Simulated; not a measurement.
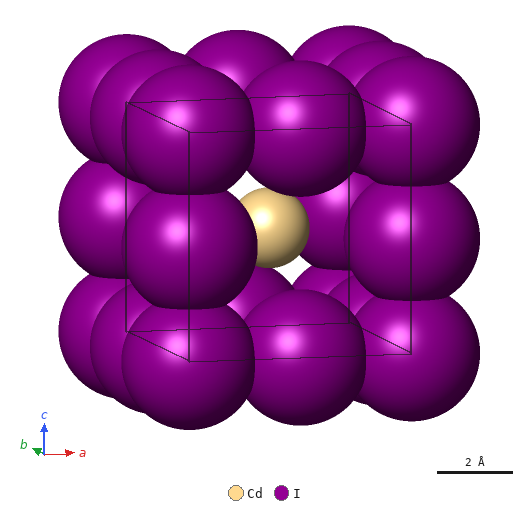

View slightly off an axis, drawn as a space-filling model. The conventional unit cell is outlined; an atom on or near a face, edge or corner is repeated at each equivalent position. Cell: a = 6.23 Å, b = 6.23 Å, c = 6.23 Å, α = 90.00°, β = 90.00°, γ = 90.00°.

Its origin is a random cell made by a generator, so it need not be a real form of the compound. Earlier steps of the study may have refined or changed the cell and positions. An electronic-structure calculation with the program was run on it.

> Notes on the structure:

It has the composition CdI4. The structure has Pm-3m (No. 221) symmetry and a primitive cubic lattice. With Z = 1, the cell contains 1 Cd, 4 I. I takes two kinds of site: 3d with two I in a linear arrangement at about 3.1 Å; 1a with six I in an octahedral arrangement at about 3.1 Å.

The numbers come from DFT PBE, scalar-relativistic, plane waves, PAW, using 420 eV cutoff, the zone sampled with 6×6×6 points, Gaussian smearing of 0.1 eV, no spin polarisation.

> Classify it as metallic or gapped, with the value.

No gap: in this calculation bands cross the Fermi level.

> What charge does Bader's analysis assign to each element?

Cd +0.42 e; I -0.22 to +0.24 e.

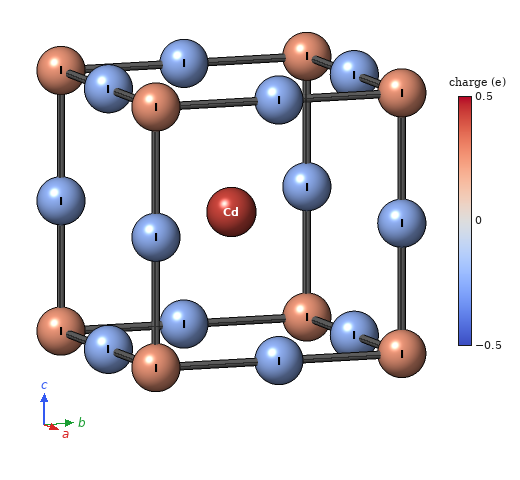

The atoms coloured by those charges. The run's cell of 5 atoms is drawn.

> Does the calculation find this structure at rest?

Yes. All forces vanish to within 0.01 eV/Å. The pressure is 0.0 GPa, close to zero.

Timing: the PBE single point behind this (5 atoms in its input) needed 1.7 min on one thread of Arm Neoverse V1, with a peak memory of 0.84 GiB. Command: `dft run input.yaml --threads 1 --pin off --max-ram 2048MiB --backend cpu --events-out ev --progress --plain --runs-dir out`. The host was shared with other jobs. The program was a development build.
